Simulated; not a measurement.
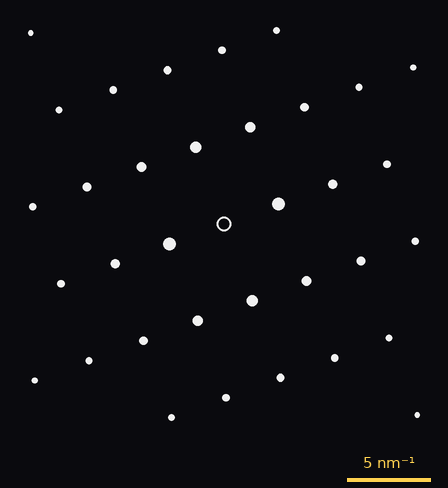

The pattern is a kinematic simulation for 120 kV electrons (no multiple scattering; isotropic B = 0.3 Å²).

It belongs to Hf, space group Pm-3m (No. 221), a = 2.87 Å. Structure: the end point of a relaxation with the program, DFT, PBEsol, plane waves (420 eV) with PAW, scalar-relativistic; the starting structure was generated, so it need not be a known form of this composition.

```tsv
atom	site	symmetry	x	y	z
Hf	1a	m-3m	0.0000	0.0000	0.0000
```

Q: Which low-index zone axis gives this pattern?

A: The spots form a rectangular net whose two shortest vectors correspond to d = 2.87 Å and 2.03 Å, 90.0° apart. They index as 0 0 1 and 1 -1 0, so the zone axis is [110] (or an equivalent direction of <110>).

Timing: the PBEsol relaxation behind this took 4.7 s (wall time) on 2 threads (processor not recorded). The program was a development build.
